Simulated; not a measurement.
System: Be.

The calculation's input:

```
crystal:
  lattice:
    - [-1.2169534805, 1.2169534805, 1.3215158445]
    - [1.2169534805, -1.2169534805, 1.3215158445]
    - [1.2169534805, 1.2169534805, -1.3215158445]
  atoms:
    - { symbol: Be, position: [0.5, 0.5, 0.0] }
basis:
  ecutwfc: 420
kpoints:
  mp_grid: { grid: [32, 32, 32] }
hamiltonian:
  xc: pbe
scf:
  occupations: { method: gaussian, width: 0.1 }
output:
  forces: true
  stress: true
  eigenvalues: true
  write_density: true
  write_potential: true
  elf: true
  volumetric_format: npy
relax:
  adjacent_minimum: "off"
  f_tol: 0.01
  max_steps: 80
  cell: { stress_tol: 0.05 }
```

Command:

```sh
dft run input.yaml --threads 1 --pin off --max-ram 2048MiB --backend cpu --events-out ev --progress --plain --runs-dir out
```

Below, planes, directions and counts refer to the conventional cell (a = 2.50 Å, b = 2.50 Å, c = 2.50 Å, α = 90.00°, β = 90.00°, γ = 90.00°).

The fields are those of the run's last geometry, not of the input's.

Space group Im-3m; a structure generated by program, which may or may not match a known phase.

The calculation used DFT PBE, scalar-relativistic, plane waves, PAW.

Predict the valence pseudo-density and electron localisation function between the atoms.

Answer. Be–Be (2.17 Å): ρ at the midpoint is about 0.27 e/Å³; the ELF reaches about 0.60 near the midpoint.

Does the calculation give a band gap?

Answer. It has no gap at the Fermi level at this level of theory.

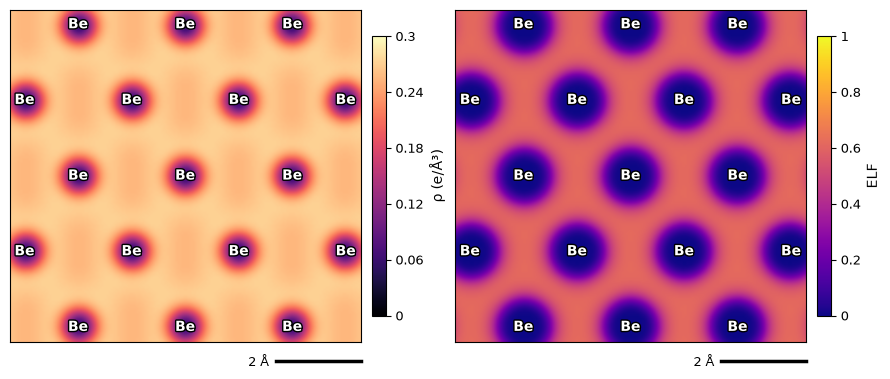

Computed valence pseudo-density and electron localisation function on the (110) plane of the conventional cell, in this order. 

The PBE cell relaxation behind this took 61 s (wall time) on one thread of Arm Neoverse V2, with a peak memory of 0.5 GiB. The host was shared with other jobs. The program was a development build.
